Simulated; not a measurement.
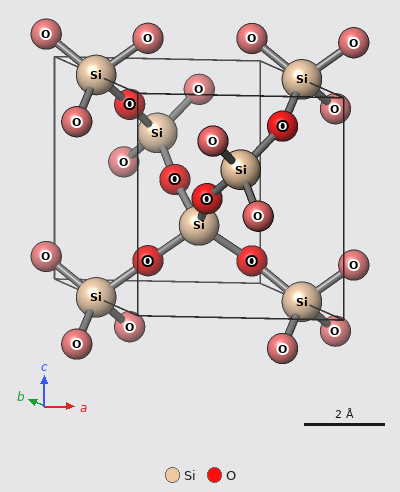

The structure as given in the input (ball-and-stick view of the cell of the calculation, seen slightly off an axis; neighbours outside the cell are drawn fainter). Near neighbours in the crystal (not all of them lie inside the picture): Si has 4 O at 1.61 to 1.64 Å; O has 2 Si at 1.61 to 1.64 Å.

# Single-point calculation, with input and output: SiO2

The run: single-point calculation of SiO2 (P3₁12, 9 atoms in the cell). Method and program: DFT PBE, scalar-relativistic, plane waves, PAW, no spin polarisation.

The structure was made by a generator, so it may or may not be a known phase. Figures and captions count atoms from 1; the log counts them from 0 in places.

## The program's output
```
Engine: dft, x86_64-unknown-linux-gnu
Pseudopotentials: kind: paw
Pseudopotential: Si, paw, valence charge 4, recommended cutoff 420 eV (normal), Si.paw
Pseudopotential: O, paw, valence charge 6, recommended cutoff 420 eV (normal), O.paw
Functional definition: PBE
  parameter kappa = 0.804
  parameter beta = 0.06672455060314922
  exchange = pbe_x(kappa = kappa, mu = beta*pi^2/3)
  correlation = pbe_c(beta = beta)
Crystal: 9 atoms, lattice volume = 132.353 Å³
Basis set: ecut = 420 eV, 2581 PW (Γ), exchange–correlation on 72×72×80 points (8 copies of the dense FFT grid, shifted against one another)
Bands: 33, of which v1, the nominal top of the filled ones, is band 24 counted from 1 (23 counted from 0)
Symmetry: 6 space group operations
Space group: P3112 (ITA 151), of the structure as read, at distance tolerance 5.1e-5 Å
k-points: 24 of 144 (time reversal used)
Non-local potential: Si, projectors of the file, l = 0: 2, l = 1: 2, l = 2: 2
Non-local potential: O, projectors of the file, l = 0: 2, l = 1: 2, l = 2: 1
PAW form: soft (Blöchl's): semilocal exchange-correlation on the pseudo side does not see the compensation charge
PAW one-centre angular grid: Si, 110 points (default); XC on 64 Gauss nodes
PAW one-centre angular grid: O, 110 points (default); XC on 64 Gauss nodes
Initial density: superposition of atomic densities (neutral atoms: chi_scale 0, normalization atom), corrected by the library's trained network
Initial wavefunctions: pseudopotential atomic-orbital guess
Functional: x = pbe(κ = 0.804, μ = 0.2195149727645171), c = pbe(β = 0.06672455060314922)
SCF iter   1: F=—  HF=-5319.634654 eV  |F-HF|=—  |Δ(HF+E_count)|=         —  Δρ=2.48e-3  dr2=3.72e-3  ethr=1.77e-3  ⟨swp⟩=7.1  Hψ=4494  notcnv=0  defer=5
preconditioner: auto → Resta (q_TF=auto, 2.304 Å⁻¹)  ε∞=3.0  [insulator: Δε(μ)=4.202 eV  Ē_g=15.876 eV  σ=0.100 eV  W_gap=1.00  n_scr=22 (ndim 8)  ℏωp=22.4 eV  f_vac=0.230  D(μ)=0.00/eV (n_scr^D=0)  ε∞_Penn≈3.0]
SCF iter   2: F=—  HF=-5319.637433 eV  |F-HF|=—  |Δ(HF+E_count)|=   2.78e-3  Δρ=1.23e-3  dr2=8.97e-4  ethr=7.74e-6  ⟨swp⟩=3.0  Hψ=1630  notcnv=0  defer=7
SCF iter   3: F=—  HF=-5319.638433 eV  |F-HF|=—  |Δ(HF+E_count)|=   1.00e-3  Δρ=4.96e-4  dr2=2.14e-4  ethr=1.87e-6  ⟨swp⟩=2.1  Hψ=1154  notcnv=0  defer=3
automatic band count: iteration 3 solves 32 bands in place of 33: the levels show a gap, and the empty bands left out lie too high to hold charge; the band table lists the bands solved (type scf.n_extra_bands for more)
SCF iter   4: F=—  HF=-5319.638623 eV  |F-HF|=—  |Δ(HF+E_count)|=   1.90e-4  Δρ=1.10e-4  dr2=1.30e-5  ethr=4.46e-7  ⟨swp⟩=2.0  Hψ=1144  notcnv=0  defer=3
SCF iter   5: F=—  HF=-5319.638590 eV  |F-HF|=—  |Δ(HF+E_count)|=   3.22e-5  Δρ=2.79e-5  dr2=1.20e-6  ethr=2.70e-8  ⟨swp⟩=2.0  Hψ=1185  notcnv=0  defer=3
SCF iter   6: F=—  HF=-5319.638592 eV  |F-HF|=—  |Δ(HF+E_count)|=   1.27e-6  Δρ=2.14e-5  dr2=4.47e-7  ethr=2.51e-9  ⟨swp⟩=2.2  Hψ=1223  notcnv=0  defer=3
SCF iter   7: F=-5319.638592 eV  HF=-5319.638592 eV  |F-HF|=9.62e-9  |Δ(HF+E_count)|=   8.40e-8  Δρ=6.85e-6  dr2=4.69e-8  ethr=2.08e-10  ⟨swp⟩=9.0  Hψ=3970  notcnv=0
SCF 1 converged in 7 iterations: F = -5319.638592 eV  dr2 = 4.69e-8
  greatest PAW one-centre occupation: 0.866 electrons in one spin orbital (limit 2), on the O atom at site 8 (counted from 0), in its partial waves of l = 0
SCF converged after 7 iterations
Free energy (F): -5319.638592 eV
Harris-Foulkes:  -5319.638592 eV  (|F-HF|=9.62e-9)
Internal energy: -5319.638592 eV  (E = F + TS)
E sigma→0 (E₀):  -5319.638592 eV
Fermi energy:    4.176497 eV
--- Per-component energies (eV) ---
  E_band       = -259.894208
  E_kinetic    = 1206.399771
  E_local      = -3443.138967  (includes V_loc(G=0)·N_el)
  E_nonlocal   = 359.583408
  E_hartree    = 1278.293089
  E_xc         = -611.445177
  E_vxc        = -709.619507  (∫ρ·V_xc dr)
  E_paw        = -2493.628240  (= ΣΔE_a)
  E_vpaw       = -229.710936  (= ΣTr[D̂ρ^β])
  E_aug_tail   = 0.015470  (compensation charges beyond the density's cutoff)
  E_ewald      = -1615.717946
  E_smearing   = -0.000000  (= −TS)
  E_closure    = -0.000000  (closes the sum)
  Σ components = -5319.638592   (vs F -5319.638592, Δ=0.00e0)
--- Forces (eV/Å), atoms counted from 1 ---
  atom   1  Si     0.51934068     0.29984148    -0.00000000
  atom   2  Si    -0.51934068     0.29984148     0.00000000
  atom   3  Si     0.00000000    -0.59968297     0.00000000
  atom   4  O      0.00000000    -0.00571606    -0.00000000
  atom   5  O      0.00000000    -3.71939998    -0.00000000
  atom   6  O     -0.00495026     0.00285803     0.00000000
  atom   7  O     -3.22109487     1.85969999     0.00000000
  atom   8  O      0.00495026     0.00285803    -0.00000000
  atom   9  O      3.22109487     1.85969999    -0.00000000
  max |Σ_I F_I| component: 4.44e-16 eV/Å
--- Stress (GPa, compression-positive) ---
       -0.603530       0.000000      -0.000000
        0.000000      -0.603530      -0.000000
       -0.000000      -0.000000       8.531324
  P = ⅓ Tr σ = 2.4414 GPa (24.414 kbar)
--- Band table (eV; the first three rows and the last of 24) ---
  k-point 0: bands = ["-17.9720", "-16.5255", "-16.5255", "-16.2811", "-15.4344", "-15.4344", "-7.2582", "-7.2582", "-4.4312", "-4.3584", "-4.3584", "-2.9692", "-1.6253", "-1.6253", "-1.4619", "-0.6315", "-0.6315", "-0.4914", "0.1470", "0.6069", "0.6069", "1.5828", "1.5828", "1.7135", "6.2820", "8.9932", "8.9932", "9.9796", "9.9796", "10.5016", "10.7576", "13.5145"]
  k-point 1: bands = ["-17.8532", "-17.0295", "-16.2202", "-16.1761", "-15.7795", "-15.0665", "-8.1320", "-6.2133", "-4.6719", "-4.4091", "-4.1109", "-3.1957", "-1.5807", "-1.4577", "-1.2825", "-0.7365", "-0.6640", "-0.6100", "0.0276", "0.3146", "0.7688", "1.1507", "1.8215", "2.0219", "6.7770", "8.7645", "9.0666", "9.3792", "10.0281", "10.6259", "11.1217", "13.2935"]
  k-point 2: bands = ["-17.5167", "-17.5167", "-16.0594", "-16.0465", "-16.0465", "-14.8893", "-8.4832", "-5.3031", "-5.3031", "-4.3984", "-3.6615", "-3.6615", "-1.3378", "-1.2236", "-1.2236", "-0.8488", "-0.8488", "-0.8256", "0.0692", "0.0692", "0.7997", "0.9919", "2.0693", "2.0693", "7.8472", "7.8472", "9.2065", "9.2065", "9.8398", "10.4194", "12.1578", "12.1578"]
  k-point 23: bands = ["-17.3431", "-17.2468", "-16.6492", "-16.0378", "-15.9105", "-15.1538", "-7.2509", "-6.2276", "-4.8011", "-4.2911", "-4.2455", "-3.2063", "-1.7511", "-1.7403", "-0.9301", "-0.8699", "-0.6360", "-0.4179", "-0.1629", "-0.0699", "0.0779", "1.0719", "1.5944", "1.7759", "8.7225", "9.0170", "9.7508", "10.5150", "10.7744", "10.9290", "11.6578", "11.8246"]
```

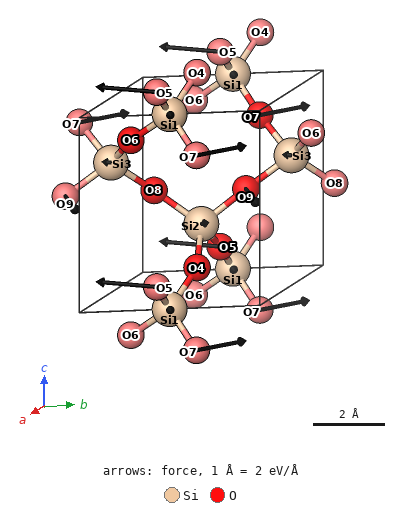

Forces on the atoms as black arrows (ball-and-stick view of the cell of the calculation, seen slightly off an axis; neighbours outside the cell are drawn fainter; atoms are numbered from 1 in the order of the input); the smallest are left out. The largest act on O5, O7, O9 (3.72 eV/Å). The geometry is not a stationary point of this energy.

The run was set up as follows.

## Input
```yaml
crystal:
  lattice:
    - [5.18713933, 0.0, 0.0]
    - [-2.59356967, 4.49219443, 0.0]
    - [0.0, 0.0, 5.68000114]
  atoms:
    - { symbol: Si, position: [0.0, 0.5, 0.0] }
    - { symbol: Si, position: [0.5, 0.5, 0.33333333] }
    - { symbol: Si, position: [0.5, 0.0, 0.66666667] }
    - { symbol: O, position: [0.78895646, 0.57791292, 0.16666667] }
    - { symbol: O, position: [0.26004598, 0.52009197, 0.16666667] }
    - { symbol: O, position: [0.78895646, 0.21104354, 0.83333333] }
    - { symbol: O, position: [0.26004598, 0.73995402, 0.83333333] }
    - { symbol: O, position: [0.42208708, 0.21104354, 0.5] }
    - { symbol: O, position: [0.47990803, 0.73995402, 0.5] }
basis:
  ecutwfc: 420
kpoints:
  mp_grid: { grid: [6, 6, 4] }
hamiltonian:
  xc: pbe
scf:
  occupations: { method: gaussian, width: 0.1 }
  lower_state_search: "off"
output:
  forces: true
  stress: true
  eigenvalues: true
```

Launched with:
```bash
dft run input.yaml --threads 1 --pin off --max-ram 2560MiB --backend cpu --events-out ev --progress --plain --runs-dir out
```

## Results in brief

```csv
quantity,value
outcome,converged
space group (tolerance 0.01 Å),P3₁12 (151)
electrons treated,48
free energy,−5319.6386 eV
Fermi energy,4.176 eV
gap on the k-point mesh,4.21 eV
pressure,2.44 GPa
largest force (length of the vector),3.719 eV/Å
hardware,"1 thread of Intel Xeon @ 2.50GHz (Skylake/Cascade Lake), 128 GiB of memory available, shared host"
wall time,8.7 s
peak memory,0.42 GiB
```
